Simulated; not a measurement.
**Single-point calculation, with input and output: TiO (part 1 of 2)**

TiO (F-43m, 2 atoms in the cell), computed with DFT PBEsol+U, scalar-relativistic, plane waves, PAW, Ueff = 5 eV on Ti d, spin-polarised.

The structure was built on a prototype by a generator; it need not be a known phase. It belongs to a series of runs on one base structure; here: large parallel starting moments. Figures and captions count atoms from 1; the log counts them from 0 in places.

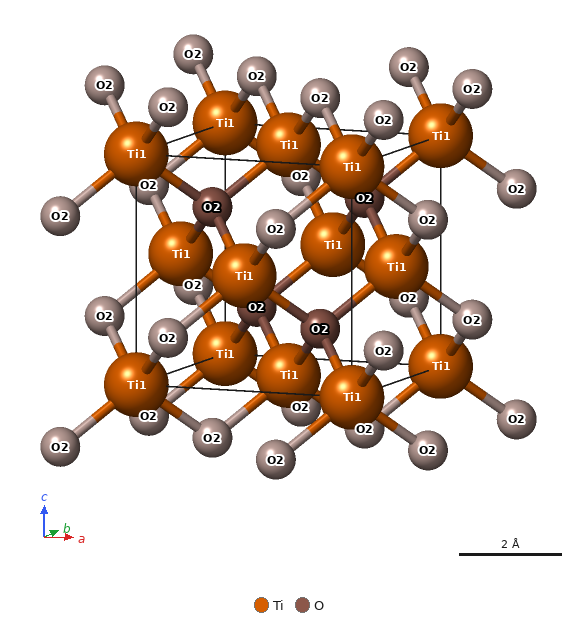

**Figure 1.** The input geometry (ball-and-stick view of the cell 4 times as large as that of the calculation, set on its symmetry axes, seen slightly off an axis; neighbours outside the cell are drawn fainter; atoms are numbered from 1 in the order of the input). An atom can appear more than once, as a periodic image. Near neighbours in the periodic cell (some may lie outside the picture): Ti has 4 O at 1.98 Å; O has 4 Ti at 1.98 Å.

### The input
```yaml
crystal:
  lattice:
    - [0.0, 2.2897694903, 2.2897694903]
    - [2.2897694903, 0.0, 2.2897694903]
    - [2.2897694903, 2.2897694903, 0.0]
  atoms:
    - { symbol: Ti, position: [0.0, 0.0, 0.0], spin: 2.5 }
    - { symbol: O, position: [0.25, 0.25, 0.25] }
basis:
  ecutwfc: 420
kpoints:
  mp_grid: { grid: [16, 16, 16] }
hamiltonian:
  xc: pbesol
  hubbard: { sites: [{ species: Ti, l: d, u_eff: 5.0 }] }
scf:
  occupations: { method: gaussian, width: 0.05 }
output:
  forces: true
  stress: true
  eigenvalues: true
  populations: true
magnetization:
  spin_polarized: true
```

Launch command:
```bash
dft run input.yaml --threads 1 --pin off --max-ram 2560MiB --backend cpu --events-out ev --progress --plain --runs-dir out
```

### Log
```
Warning: where an SCF of this run starts from atoms to list the orders of its open shells, Ti (site 0, from 0) starts with 2.00 μB on its 3d shell, in the place of the 2.50 μB that the deck gives it: its open shells can hold no more by Hund's first rule. To start from spheres of the given moment, type scf.initial_density.shell_occupations: []
Ti: projections on atomic orbitals take those of the free atom [Ne] 3s2 3p6 3d2 4s2, of charge +0.00 (hamiltonian.pseudopotentials.projection_atoms); the dataset's partial waves leave at most 4.1e-7 of an orbital's norm unspanned inside its sphere
O: projections on atomic orbitals take those of the free atom [He] 2s2 2p4, of charge +0.00 (hamiltonian.pseudopotentials.projection_atoms); the dataset's partial waves leave at most 1.9e-8 of an orbital's norm unspanned inside its sphere
Engine: dft, aarch64-unknown-linux-gnu
Pseudopotentials: kind: paw
Pseudopotential: Ti, paw, valence charge 12, recommended cutoff 420 eV (normal), Ti.paw
Pseudopotential: O, paw, valence charge 6, recommended cutoff 420 eV (normal), O.paw
Functional definition: PBEsol
  exchange = pbesol_x
  correlation = pbesol_c
Crystal: 2 atoms, lattice volume = 24.011 Å³
Basis set: ecut = 420 eV, 459 PW (Γ), exchange–correlation on 48×48×48 points (8 copies of the dense FFT grid, shifted against one another)
Bands: 15, of which v1, the nominal top of the filled ones, is band 9 counted from 1 (8 counted from 0)
Symmetry: 24 space group operations
Space group: F-43m (ITA 216), of the structure as read, at distance tolerance 2.9e-5 Å
Magnetic group: BNS 216.74 (UNI 1576), of the structure as read, at distance tolerance 2.9e-5 Å
k-points: 145 of 4096 (time reversal used)
Non-local potential: Ti, projectors of the file, l = 0: 3, l = 1: 2, l = 2: 3, l = 3: 1
Non-local potential: O, projectors of the file, l = 0: 2, l = 1: 2, l = 2: 1
PAW form: soft (Blöchl's): semilocal exchange-correlation on the pseudo side does not see the compensation charge
PAW frozen core: Ti, regenerated for the run's functional, and the local potential with it (the file was generated under x = pbe(κ = 0.804, μ = 0.2195149727645171), c = pbe(β = 0.06672455060314922))
PAW frozen core: O, regenerated for the run's functional, and the local potential with it (the file was generated under x = pbe(κ = 0.804, μ = 0.2195149727645171), c = pbe(β = 0.06672455060314922))
PAW one-centre angular grid: Ti, 590 points (default); XC on 64 Gauss nodes
PAW one-centre angular grid: O, 110 points (default); XC on 64 Gauss nodes
Initial density: superposition of atomic densities (chi_scale 0.1, normalization cell, long waves kept (reshape's long-wave potential 0.00 eV rms))
Starting moments: Σ|m| = 2.5 μB on 1 of 2 sites
Initial wavefunctions: pseudopotential atomic-orbital guess
Functional: x = pbesol(κ = 0.804, μ = 0.12345679012345678), c = pbesol(β = 0.046)
SCF iter   1: F=—  HF=-3031.949262 eV  |F-HF|=—  |Δ(HF+E_count)|=         —  Δρ=8.23e-2 (↑4.10e-2 ↓8.23e-2)  dr2=1.74e0  dr2_m=5.34e-1  M=1.999 μB ∫|m|=2.301 μB  β_m=0.30  ethr=3.10e-3  ⟨swp⟩=4.9  Hψ=19106  notcnv=0
preconditioner: auto → none  [metal: Δε(μ)=0.004 eV  Ē_g=12.486 eV  σ=0.050 eV  W_gap=0.04  n_scr=8 (ndim 8)  ℏωp=24.0 eV  f_vac=0.000  D(μ)=1.78/eV (n_scr^D=14)  sad-step TF]
SCF iter   2: F=—  HF=-3031.928069 eV  |F-HF|=—  |Δ(HF+E_count)|=   2.12e-2  Δρ=5.82e-2 (↑3.22e-2 ↓5.82e-2)  dr2=5.39e-1  dr2_m=3.77e-1  M=1.990 μB ∫|m|=2.229 μB  β_m=0.30  ethr=3.10e-3  ⟨swp⟩=2.4  Hψ=9137  notcnv=0  defer=260
SCF iter   3: F=—  HF=-3031.978039 eV  |F-HF|=—  |Δ(HF+E_count)|=   5.00e-2  Δρ=3.76e-2 (↑3.63e-2 ↓3.76e-2)  dr2=5.41e-2  dr2_m=2.84e-1  M=1.971 μB ∫|m|=2.171 μB  β_m=0.30  ethr=2.99e-3  ⟨swp⟩=2.3  Hψ=6589  notcnv=0  defer=260
SCF iter   4: F=—  HF=-3032.082667 eV  |F-HF|=—  |Δ(HF+E_count)|=   1.05e-1  Δρ=2.99e-2 (↑2.99e-2 ↓2.59e-2)  dr2=8.66e-3  dr2_m=1.67e-1  M=1.971 μB ∫|m|=2.161 μB  β_m=0.30  ethr=3.00e-4  ⟨swp⟩=2.2  Hψ=6686  notcnv=0  defer=262
SCF iter   5: F=—  HF=-3032.156209 eV  |F-HF|=—  |Δ(HF+E_count)|=   7.35e-2  Δρ=1.99e-2 (↑1.99e-2 ↓1.97e-2)  dr2=6.75e-4  dr2_m=8.55e-2  M=1.978 μB ∫|m|=2.167 μB  β_m=0.30  ethr=4.81e-5  ⟨swp⟩=2.1  Hψ=8264  notcnv=0  defer=253
SCF iter   6: F=—  HF=-3032.209959 eV  |F-HF|=—  |Δ(HF+E_count)|=   5.37e-2  Δρ=1.48e-2 (↑1.48e-2 ↓1.40e-2)  dr2=1.78e-3  dr2_m=4.44e-2  M=1.987 μB ∫|m|=2.178 μB  β_m=1.00  ethr=3.75e-6  ⟨swp⟩=2.1  Hψ=8499  notcnv=0  defer=248
SCF iter   7: F=—  HF=-3032.265624 eV  |F-HF|=—  |Δ(HF+E_count)|=   5.57e-2  Δρ=6.87e-3 (↑6.87e-3 ↓2.15e-3)  dr2=6.72e-3  dr2_m=1.57e-3  M=1.993 μB ∫|m|=2.200 μB  β_m=1.00  ethr=3.75e-6  ⟨swp⟩=2.2  Hψ=8382  notcnv=0  defer=250
SCF iter   8: F=—  HF=-3032.305264 eV  |F-HF|=—  |Δ(HF+E_count)|=   3.96e-2  Δρ=8.89e-3 (↑8.89e-3 ↓2.91e-3)  dr2=1.83e-2  dr2_m=2.07e-3  M=1.995 μB ∫|m|=2.212 μB  β_m=1.00  ethr=3.75e-6  ⟨swp⟩=2.0  Hψ=7854  notcnv=0  defer=239
SCF iter   9: F=—  HF=-3032.344829 eV  |F-HF|=—  |Δ(HF+E_count)|=   3.96e-2  Δρ=1.16e-2 (↑1.16e-2 ↓5.13e-3)  dr2=3.63e-2  dr2_m=2.42e-3  M=1.997 μB ∫|m|=2.216 μB  β_m=1.00  ethr=3.75e-6  ⟨swp⟩=2.0  Hψ=7479  notcnv=0  defer=234
SCF iter  10: F=—  HF=-3032.385189 eV  |F-HF|=—  |Δ(HF+E_count)|=   4.04e-2  Δρ=1.34e-2 (↑1.34e-2 ↓6.30e-3)  dr2=6.39e-2  dr2_m=2.93e-3  M=1.999 μB ∫|m|=2.220 μB  β_m=1.00  ethr=3.75e-6  ⟨swp⟩=2.0  Hψ=8022  notcnv=0  defer=231
SCF iter  11: F=—  HF=-3032.424074 eV  |F-HF|=—  |Δ(HF+E_count)|=   3.89e-2  Δρ=1.63e-2 (↑1.63e-2 ↓8.50e-3)  dr2=1.03e-1  dr2_m=3.71e-3  M=2.000 μB ∫|m|=2.220 μB  β_m=1.00  ethr=3.75e-6  ⟨swp⟩=2.4  Hψ=7566  notcnv=0  defer=234
SCF iter  12: F=—  HF=-3032.456404 eV  |F-HF|=—  |Δ(HF+E_count)|=   3.23e-2  Δρ=1.76e-2 (↑1.76e-2 ↓9.91e-3)  dr2=1.25e-1  dr2_m=3.77e-3  M=2.000 μB ∫|m|=2.214 μB  β_m=1.00  ethr=3.75e-6  ⟨swp⟩=2.4  Hψ=7448  notcnv=0  defer=239
SCF iter  13: F=—  HF=-3032.488675 eV  |F-HF|=—  |Δ(HF+E_count)|=   3.23e-2  Δρ=1.99e-2 (↑1.99e-2 ↓1.12e-2)  dr2=1.64e-1  dr2_m=4.82e-3  M=2.000 μB ∫|m|=2.208 μB  β_m=1.00  ethr=3.75e-6  ⟨swp⟩=2.2  Hψ=6348  notcnv=0  defer=242
SCF iter  14: F=—  HF=-3032.518561 eV  |F-HF|=—  |Δ(HF+E_count)|=   2.99e-2  Δρ=2.17e-2 (↑2.17e-2 ↓1.28e-2)  dr2=2.02e-1  dr2_m=5.18e-3  M=2.000 μB ∫|m|=2.198 μB  β_m=1.00  ethr=3.75e-6  ⟨swp⟩=2.1  Hψ=7075  notcnv=0  defer=253
SCF iter  15: F=—  HF=-3032.554845 eV  |F-HF|=—  |Δ(HF+E_count)|=   3.63e-2  Δρ=2.41e-2 (↑2.41e-2 ↓1.44e-2)  dr2=2.58e-1  dr2_m=6.13e-3  M=2.000 μB ∫|m|=2.180 μB  β_m=1.00  ethr=3.75e-6  ⟨swp⟩=2.0  Hψ=7672  notcnv=0  defer=276
SCF iter  16: F=—  HF=-3032.591893 eV  |F-HF|=—  |Δ(HF+E_count)|=   3.70e-2  Δρ=2.79e-2 (↑2.79e-2 ↓1.65e-2)  dr2=3.47e-1  dr2_m=8.31e-3  M=2.000 μB ∫|m|=2.161 μB  β_m=1.00  ethr=3.75e-6  ⟨swp⟩=2.0  Hψ=7150  notcnv=0  defer=280
SCF iter  17: F=—  HF=-3032.606567 eV  |F-HF|=—  |Δ(HF+E_count)|=   1.47e-2  Δρ=2.65e-2 (↑2.65e-2 ↓1.71e-2)  dr2=3.42e-1  dr2_m=6.27e-3  M=2.000 μB ∫|m|=2.138 μB  β_m=1.00  ethr=3.75e-6  ⟨swp⟩=2.2  Hψ=8063  notcnv=0  defer=294
SCF iter  18: F=—  HF=-3032.588732 eV  |F-HF|=—  |Δ(HF+E_count)|=   1.78e-2  Δρ=2.12e-2 (↑2.12e-2 ↓1.50e-2)  dr2=2.32e-1  dr2_m=3.37e-3  M=2.000 μB ∫|m|=2.119 μB  β_m=0.30  ethr=3.75e-6  ⟨swp⟩=2.1  Hψ=8438  notcnv=0  defer=300
Mixer restart at iter 18: flushing history
spin-set hold released at iteration 18 (site moments' squared step at or under half its running peak, from the soft ceiling on): the magnetisation degrees of freedom join the quasi-Newton model from the next iteration; the mixer history was flushed
SCF iter  19: F=—  HF=-3032.549585 eV  |F-HF|=—  |Δ(HF+E_count)|=   3.91e-2  Δρ=1.20e-2 (↑1.20e-2 ↓9.21e-3)  dr2=5.86e-2  dr2_m=2.26e-3  M=2.000 μB ∫|m|=2.101 μB  β_m=0.44  ethr=3.75e-6  ⟨swp⟩=3.8  Hψ=10872  notcnv=0  defer=301
SCF iter  20: F=—  HF=-3032.557961 eV  |F-HF|=—  |Δ(HF+E_count)|=   8.38e-3  Δρ=4.92e-3 (↑4.90e-3 ↓4.92e-3)  dr2=1.11e-2  dr2_m=6.75e-4  M=2.000 μB ∫|m|=2.093 μB  β_m=0.48  ethr=3.75e-6  ⟨swp⟩=2.4  Hψ=9245  notcnv=0  defer=317
SCF iter  21: F=—  HF=-3032.561622 eV  |F-HF|=—  |Δ(HF+E_count)|=   3.66e-3  Δρ=3.58e-3 (↑3.58e-3 ↓1.35e-3)  dr2=4.27e-3  dr2_m=3.73e-4  M=2.000 μB ∫|m|=2.080 μB  β_m=0.46  ethr=3.75e-6  ⟨swp⟩=2.3  Hψ=8658  notcnv=0  defer=316
SCF iter  22: F=—  HF=-3032.562317 eV  |F-HF|=—  |Δ(HF+E_count)|=   6.95e-4  Δρ=6.57e-4 (↑6.57e-4 ↓5.45e-4)  dr2=2.98e-5  dr2_m=6.81e-5  M=2.000 μB ∫|m|=2.075 μB  β_m=0.73  ethr=3.75e-6  ⟨swp⟩=2.4  Hψ=6871  notcnv=0  defer=315
SCF iter  23: F=—  HF=-3032.562602 eV  |F-HF|=—  |Δ(HF+E_count)|=   2.85e-4  Δρ=2.51e-4 (↑2.18e-4 ↓2.51e-4)  dr2=2.11e-5  dr2_m=7.85e-6  M=2.000 μB ∫|m|=2.069 μB  β_m=0.86  ethr=1.66e-7  ⟨swp⟩=2.0  Hψ=6963  notcnv=0  defer=315
SCF iter  24: F=—  HF=-3032.562615 eV  |F-HF|=—  |Δ(HF+E_count)|=   1.38e-5  Δρ=6.96e-5 (↑6.96e-5 ↓4.79e-5)  dr2=6.82e-7  dr2_m=6.22e-7  M=2.000 μB ∫|m|=2.067 μB  β_m=0.93  ethr=1.17e-7  ⟨swp⟩=2.5  Hψ=6160  notcnv=0  defer=315
iter 25 did not close the SCF: its close was put off for a magnetic moment that had not settled (scf_convergence_deferred on its scf_iter line)
SCF iter  25: F=-3032.562616 eV  HF=-3032.562616 eV  |F-HF|=8.34e-9  |Δ(HF+E_count)|=   9.20e-7  Δρ=6.28e-6 (↑6.28e-6 ↓5.75e-6)  dr2=1.45e-9  dr2_m=7.24e-9  M=2.000 μB ∫|m|=2.066 μB  β_m=0.97  ethr=5.56e-10  ⟨swp⟩=6.6  Hψ=20943  notcnv=0
SCF iter  26: F=-3032.562616 eV  HF=-3032.562616 eV  |F-HF|=2.25e-10  |Δ(HF+E_count)|=   1.14e-8  Δρ=1.46e-6 (↑1.46e-6 ↓5.53e-7)  dr2=5.40e-10  dr2_m=1.46e-10  M=2.000 μB ∫|m|=2.066 μB  ethr=8.04e-12  ⟨swp⟩=1.0  Hψ=12095  notcnv=0
SCF 1 converged in 26 iterations: F = -3032.562616 eV  dr2 = 5.40e-10
  greatest PAW one-centre occupation: 0.999 electrons in one spin orbital (limit 2), on the Ti atom at site 0 (counted from 0), in its partial waves of l = 0
Symmetry: 4 space group operations
```

Run time: the PBEsol+U single point behind this (2 atoms in its input) took 5.6 min (wall time) on one thread of Arm Neoverse V2, with a peak memory of 1.9 GiB. The host was shared, and the program was a development build.
